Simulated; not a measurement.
```xyz
6
Lattice="5.9407 0.0000 0.0000 0.0000 5.9407 0.0000 0.0000 0.0000 3.5156" Properties=species:S:1:pos:R:3 pbc="T T T"
Ti    0.0000    0.0000    0.0000
Ti    2.9704    2.9704    1.7578
Cl    1.7463    1.7463    0.0000
Cl    4.1945    4.1945    0.0000
Cl    4.7166    1.2241    1.7578
Cl    1.2241    4.7166    1.7578
```

Space group P4₂/mnm; started from the rutile prototype, which need not be the ambient phase; spin-polarised.

Theory: DFT PBEsol, scalar-relativistic, plane waves, PAW.

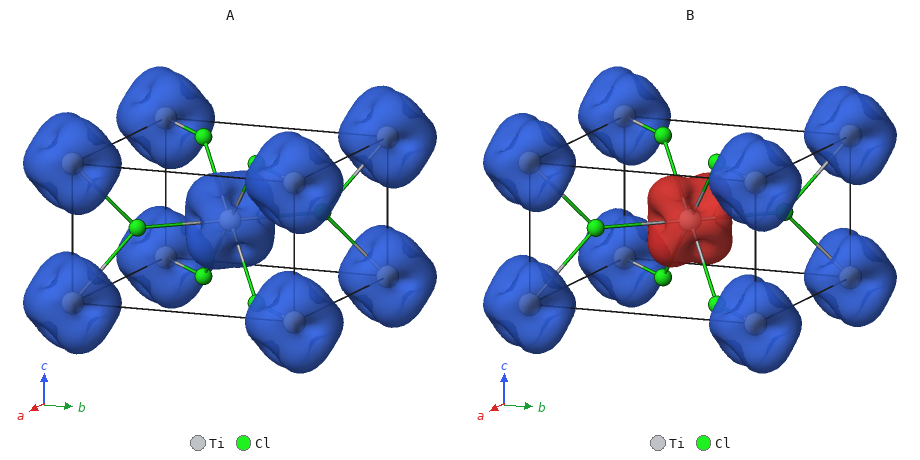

TiCl$_{2}$. Spin density of two self-consistent states of the same cell, at +0.06 (blue) and −0.06 e/Å³ (red).

The density is the valence pseudo-density of a PAW calculation; it isn't the true density close to the nuclei.

Describe the two states. Which lies lower in energy?

State A: parallel moments (a ferromagnetic arrangement) in this solution; Ti: +1.4 μB (×2) in one cell of 6 atoms. State B: antiferromagnetic in this solution, which needn't be the ground state, with nearest magnetic neighbours parallel and the sign changing further off; Ti: +1.1 μB and −1.1 μB in one cell of 6 atoms. State A lies lower by 24 meV per atom.

Time and hardware: of two timed runs behind this (PBEsol single point; inputs of 6 atoms), the shorter took 47 s of wall time and the longer 85 s, on one thread of Arm Neoverse V2. Launch command: `dft run input.yaml --threads 1 --pin off --max-ram 2560MiB --backend cpu --events-out ev --progress --plain --runs-dir out`. The hosts were shared with other jobs. The program was a development build.
